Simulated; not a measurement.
```yaml
crystal:
  lattice:
    - [5.07487, 0.00000, 0.00000]
    - [0.00000, 7.17696, 0.00000]
    - [0.00000, 0.00000, 23.97120]
  atoms:
    - { symbol: La, position: [0.50000, 0.25000, 0.31288] }
    - { symbol: La, position: [0.50000, 0.75000, 0.31288] }
    - { symbol: La, position: [0.00000, 0.00000, 0.38773] }
    - { symbol: In, position: [0.00000, 0.50000, 0.38773] }
    - { symbol: La, position: [0.50000, 0.75000, 0.46258] }
    - { symbol: La, position: [0.50000, 0.25000, 0.46258] }
    - { symbol: La, position: [0.00000, 0.50000, 0.53742] }
    - { symbol: In, position: [0.00000, 0.00000, 0.53742] }
    - { symbol: La, position: [0.50000, 0.25000, 0.61227] }
    - { symbol: La, position: [0.50000, 0.75000, 0.61227] }
    - { symbol: La, position: [0.00000, 0.00000, 0.68712] }
    - { symbol: In, position: [0.00000, 0.50000, 0.68712] }
```

Built by placing these elements on a known structure type; not relaxed (largest force 0.7 eV/Å).

All numbers below come from DFT r2SCAN, scalar-relativistic, plane waves, PAW.

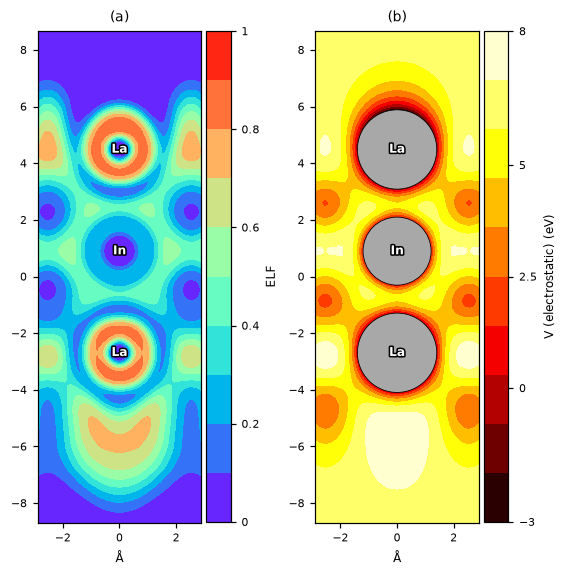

La3In (slab). (a) ELF; (b) electrostatic potential energy of an electron on the (010) plane of the calculation cell, a cut from vacuum to vacuum. Grey discs cover the atomic cores in the potential map.

Core electrons are frozen (PAW), and the valence fields are smoothed inside the atomic spheres.

What do the fields say about this system?

Answer.
- The plane passes through La and In nuclei.
- La–In (3.59 Å): the ELF is about 0.25 at the midpoint and 0.15 at its lowest between the atoms: no shared electron pair shows on this line.
- The features right at La lie inside the PAW spheres, where the map follows smoothed inner orbitals and isn't to be read closely.

Time and hardware: the r2SCAN single point behind this (12 atoms in its input) needed 98 s (wall time) on 4 threads of Arm Neoverse V2, with a peak memory of 3.7 GiB. The command was `dft run input.yaml --threads 4 --pin off --max-ram 10240MiB --backend cpu --events-out ev --progress --plain --runs-dir out`. The host was shared, so the time is rough. The program was a development build.
